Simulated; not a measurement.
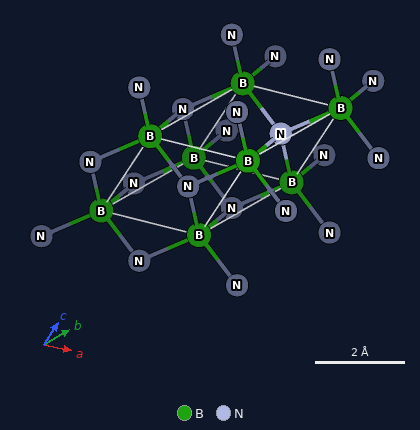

Fig. 1: The structure (ball-and-stick view of the reduced cell, seen at an oblique angle; neighbours outside the cell are drawn fainter). Near neighbours in the crystal (not all of them lie inside the picture): B has 4 N at 1.55 to 1.57 Å; N has 4 B at 1.55 to 1.57 Å.

Run report: BN, band-structure calculation

The run: band-structure calculation of BN (R3m, 2 atoms in the cell). Method and program: DFT, r2SCAN, plane waves, PAW, no spin polarisation.

The structure was built on a prototype by a generator. The geometry comes from this level: r2SCAN (a point of a series of strains). It belongs to a series of runs on one base structure; here: epitaxial_111 strain -1.1%.

### Output
```
scf.n_extra_bands = 4 over 4 filled bands (N_el = 8.0): the run solves 8 bands
Engine: dft, aarch64-unknown-linux-gnu
Pseudopotentials: kind: paw
Pseudopotential: B, paw, valence charge 3, recommended cutoff 500 eV (meta_gga), B.paw
Pseudopotential: N, paw, valence charge 5, recommended cutoff 500 eV (meta_gga), N.paw
Functional definition: r2SCAN
  parameter k0 = 0.174
  parameter k1 = 0.065
  parameter a1 = 4.9479
  exchange = r2scan_x(k0 = k0, k1 = k1, a1 = a1)
  correlation = r2scan_c
Crystal: 2 atoms, lattice volume = 11.525 Å³
Basis set: ecut = 500 eV, 289 PW (Γ), exchange–correlation on 80×80×80 points (64 copies of the dense FFT grid, shifted against one another)
Bands: 8, of which v1, the nominal top of the filled ones, is band 4 counted from 1 (3 counted from 0)
Symmetry: 6 space group operations
Space group: R3m (ITA 160), of the structure as read, at distance tolerance 2.3e-5 Å
k-points: 189 of 1728 (time reversal used)
Non-local potential: B, projectors of the file, l = 0: 2, l = 1: 2, l = 2: 1
Non-local potential: N, projectors of the file, l = 0: 2, l = 1: 2, l = 2: 1
PAW form: soft (Blöchl's): semilocal exchange-correlation on the pseudo side does not see the compensation charge
PAW frozen core: B, regenerated for the run's functional (the file was generated under x = pbe(κ = 0.804, μ = 0.2195149727645171), c = pbe(β = 0.06672455060314922))
PAW frozen core: N, regenerated for the run's functional (the file was generated under x = pbe(κ = 0.804, μ = 0.2195149727645171), c = pbe(β = 0.06672455060314922))
PAW one-centre angular grid: B, 302 points (default); XC on 160 Gauss nodes
PAW one-centre angular grid: N, 302 points (default); XC on 160 Gauss nodes
Initial density: superposition of atomic densities (neutral atoms: chi_scale 0, normalization atom), corrected by the library's trained network
Initial wavefunctions: pseudopotential atomic-orbital guess
Functional: x = r2scan, c = r2scan; τ floored in thin density (d = 2e-4 eV/Å³)
SCF iter   1: F=—  HF=-543.901594 eV  |F-HF|=—  |Δ(HF+E_count)|=         —  Δρ=1.16e-2  dr2=1.14e-2  dr2_τ=3.47e-1  ethr=1.77e-3  ⟨swp⟩=4.0  Hψ=8714  notcnv=0  defer=278
preconditioner: auto → none  [insulator: Δε(μ)=4.934 eV  Ē_g=21.677 eV  n_scr=0 (ndim 8)  ℏωp=30.9 eV  f_vac=0.000  ε∞_Penn≈3.0]
SCF iter   2: F=—  HF=-543.996621 eV  |F-HF|=—  |Δ(HF+E_count)|=   9.50e-2  Δρ=6.63e-3  dr2=1.91e-3  dr2_τ=2.02e-4  ethr=1.42e-4  ⟨swp⟩=2.0  Hψ=4181  notcnv=0  defer=359
SCF iter   3: F=—  HF=-543.996853 eV  |F-HF|=—  |Δ(HF+E_count)|=   2.32e-4  Δρ=1.34e-3  dr2=7.50e-5  dr2_τ=2.72e-5  ethr=2.39e-5  ⟨swp⟩=3.0  Hψ=2447  notcnv=0  defer=371
SCF iter   4: F=—  HF=-543.996865 eV  |F-HF|=—  |Δ(HF+E_count)|=   1.24e-5  Δρ=1.39e-4  dr2=1.01e-6  dr2_τ=1.26e-7  ethr=9.38e-7  ⟨swp⟩=2.0  Hψ=1913  notcnv=0  defer=371
SCF iter   5: F=—  HF=-543.996865 eV  |F-HF|=—  |Δ(HF+E_count)|=   2.32e-7  Δρ=5.29e-5  dr2=2.62e-7  dr2_τ=1.24e-8  ethr=1.26e-8  ⟨swp⟩=2.3  Hψ=2148  notcnv=0  defer=371
SCF iter   6: F=-543.996865 eV  HF=-543.996865 eV  |F-HF|=2.08e-10  |Δ(HF+E_count)|=   4.40e-9  Δρ=7.56e-6  dr2=2.91e-9  dr2_τ=2.12e-10  ethr=1.25e-9  ⟨swp⟩=6.1  Hψ=7966  notcnv=0
SCF 1 converged in 6 iterations: F = -543.996865 eV  dr2 = 2.91e-9
  greatest PAW one-centre occupation: 0.798 electrons in one spin orbital (limit 2), on the N atom at site 1 (counted from 0), in its partial waves of l = 0
NSCF: frozen V_eff on 6 k-points
SCF converged after 6 iterations
Free energy (F): -543.996865 eV
Harris-Foulkes:  -543.996865 eV  (|F-HF|=2.08e-10)
Internal energy: -543.996865 eV  (E = F + TS)
E sigma→0 (E₀):  -543.996865 eV
Fermi energy:    11.430353 eV
--- Per-component energies (eV) ---
  E_band       = 24.108451
  E_kinetic    = 187.405525
  E_local      = -172.863479  (includes V_loc(G=0)·N_el)
  E_nonlocal   = 56.077230
  E_hartree    = 49.024116
  E_xc         = -92.669203
  E_vxc        = -128.270150  (∫ρ·V_xc dr)
  E_paw        = -209.612352  (= ΣΔE_a)
  E_vpaw       = -23.304811  (= ΣTr[D̂ρ^β])
  E_aug_tail   = 0.000022  (compensation charges beyond the density's cutoff)
  E_vtau       = 7.016465  (kinetic-family band-sum trace: ∫τ·v_τ [+ j·A + Jᵃ·Aᵃ] dr)
  E_ewald      = -361.310718
  E_core_change = -0.048007  (= ΣΔE_core)
  E_smearing   = -0.000000  (= −TS)
  E_closure    = 0.000000  (closes the sum)
  Σ components = -543.996865   (vs F -543.996865, Δ=0.00e0)
--- Forces (eV/Å), atoms counted from 1 ---
  atom   1  B     -0.00007244    -0.00007244    -0.00007244
  atom   2  N      0.00007385     0.00007385     0.00007385
  max |Σ_I F_I| component: 1.41e-6 eV/Å
--- Stress (GPa, compression-positive) ---
        8.259219      -4.184375      -4.184375
       -4.184375       8.259219      -4.184375
       -4.184375      -4.184375       8.259219
  P = ⅓ Tr σ = 8.2592 GPa (82.592 kbar)
--- Band table (eV; the first three rows and the last of 189) ---
  k-point 0: bands = ["-10.1679", "11.3590", "11.4304", "11.4304", "20.8134", "21.2122", "21.2122", "22.9022"]
  k-point 1: bands = ["-9.9884", "10.4655", "11.1761", "11.2338", "21.0703", "21.4534", "21.5093", "23.5129"]
  k-point 2: bands = ["-9.4568", "8.2478", "10.7102", "10.7546", "21.5401", "21.9904", "22.1947", "24.9343"]
  k-point 188: bands = ["-5.8713", "0.0667", "9.4519", "9.4519", "22.7664", "23.1579", "23.1579", "28.0570"]
```

### File bands.tsv
```
# k_distance	band_0	band_1	band_2	band_3	band_4	band_5	band_6	band_7
# fermi_ev = 11.430353
# lock_threshold_ev = 1e-6
# [0, 0, 0] at k_distance = 0.000000
# [-0.5, -0.5, 0] at k_distance = 1.752402
# [-0.375, -0.375, 0.25] at k_distance = 2.369327
# [-0.375, 0, 0.375] at k_distance = 3.443971
# [0, 0, 0.5] at k_distance = 4.518615
# [-0.5, -0.25, 0.25] at k_distance = 5.752465
# levels_relative_to = fermi_ev
# free_energy_ev = -543.996865
# largest_residual_norms_ev = 3.250e-4 3.843e-4 2.568e-4 3.046e-4 1.279e-3 1.367e-3 1.089e-3 1.486e-3
0.000000	-21.598261	-0.071386	0.000000	0.000000	9.383037	9.781818	9.781818	11.471812
1.752402	-15.733720	-9.505341	-5.322377	-5.155092	5.000502	9.964118	19.639219	19.665451
2.369327	-15.686063	-8.675319	-8.135685	-4.288066	7.675204	13.766767	17.318721	18.273117
3.443971	-15.633115	-8.656379	-8.099298	-4.425873	7.476080	14.057993	17.220070	18.289369
4.518615	-17.148001	-11.319662	-2.122974	-2.113579	10.952129	11.519448	11.709988	16.656226
5.752465	-15.425508	-8.102638	-7.410821	-6.869240	10.431626	14.505082	15.636304	15.963944
```

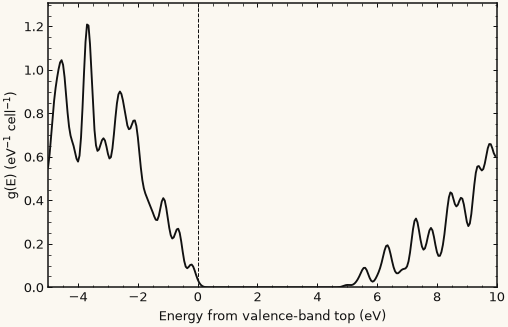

Fig. 2: Density of states (the curve is built from the levels of the k mesh with Gaussians 0.3 eV wide, which also blur the band edges), with energies from the valence-band top. There is a gap of 5.00 eV on the k-point mesh. Small ripples come from the finite k-point mesh.

This output came from the following input.

### Input
```yaml
crystal:
  lattice:
    - [0.0153609458, 1.8005138019, 1.8005138019]
    - [1.8005138019, 0.0153609458, 1.8005138019]
    - [1.8005138019, 1.8005138019, 0.0153609458]
  atoms:
    - { symbol: B, position: [5.91269e-05, 5.91269e-05, 5.91269e-05] }
    - { symbol: "N", position: [0.2499408731, 0.2499408731, 0.2499408731] }
kpoints:
  mp_grid: { grid: [12, 12, 12] }
  band_path:
    path:
      - [0.0, 0.0, 0.0]
      - [-0.5, -0.5, 0.0]
      - [-0.375, -0.375, 0.25]
      - [-0.375, 0.0, 0.375]
      - [0.0, 0.0, 0.5]
      - [-0.5, -0.25, 0.25]
    npoints: 1
hamiltonian:
  xc: r2scan
scf:
  occupations: { method: fixed }
  n_extra_bands: 4
output:
  forces: true
  stress: true
  eigenvalues: true
```

### Key numbers

```tsv
quantity	value
outcome	converged
space group (tolerance 0.01 Å)	R3m (160)
electrons treated	8
free energy	−543.9969 eV
Fermi energy	11.430 eV
gap on the k-point mesh	5.00 eV
pressure	8.26 GPa
largest force (length of the vector)	under 0.001 eV/Å
hardware	4 threads of an Arm (aarch64) CPU, shared host
wall time	2.4 s (CPU time 6.8 s)
peak memory	0.32 GiB
```

### Remarks

The cell is under a pressure of 8.3 GPa at this level, so it is not at its volume of zero pressure.
